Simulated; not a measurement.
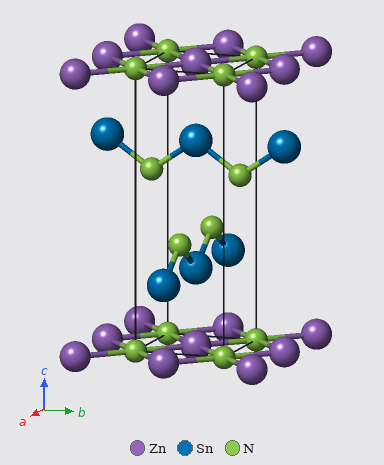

Drawn in the ball-and-stick manner and seen slightly off an axis. The outline marks the conventional unit cell. Every bond is drawn to its end, so some atoms lie outside the box. Cell: a = 3.26 Å, b = 3.26 Å, c = 10.00 Å, α = 90.00°, β = 90.00°, γ = 90.00°.

The initial geometry was a random cell made by a generator, so it need not be a real form of the compound. Earlier steps of the study may have refined or changed the cell and positions. It went into a calculation with the program.

> Notes on the structure:

The structure is one of ZnSn2N3. It belongs to space group P-4m2 (No. 115) and has a primitive tetragonal lattice. Atoms per cell: 6 (1 Zn, 2 Sn, 3 N). The coordination shell of Zn holds four N in a square planar arrangement at about 2.3 Å. Sn is linked to two N in a bent arrangement at about 2.0 Å. N takes two kinds of site: 1a with four Zn in a square planar arrangement at about 2.3 Å; 2g with two Sn in a bent arrangement at about 2.0 Å. Some metal-metal contacts may not be counted.

Method used: DFT PBE, scalar-relativistic, plane waves, PAW. It ran with a basis cut at 420 eV, Brillouin-zone sampling on a 12×12×4 mesh, Gaussian smearing of 0.1 eV, no spin polarisation.

> Does it come out as a metal, or with a gap?

No gap: in this calculation bands cross the Fermi level.

> List the Bader charges.

Zn +0.78 e; Sn +1.17 e; N -1.04 e.

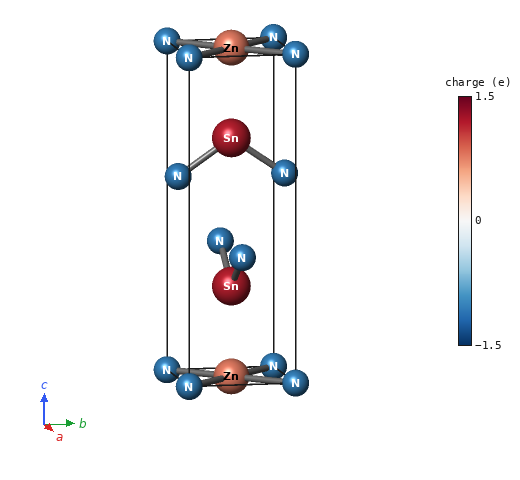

The atoms coloured by those charges. The run's cell of 6 atoms is drawn.

> Is this an equilibrium geometry for the method given?

Yes. All forces vanish to within 0.01 eV/Å. The pressure is 0.0 GPa, close to zero.

The PBE single point behind this (6 atoms in its input) took 3 min of wall time on one thread of Intel Xeon at 2.7 GHz, with a peak memory of 0.68 GiB. Launch command: `dft run input.yaml --threads 1 --pin off --max-ram 2560MiB --backend cpu --events-out ev --progress --plain --runs-dir out`. The host was shared, so the time is rough. The program was a development build.
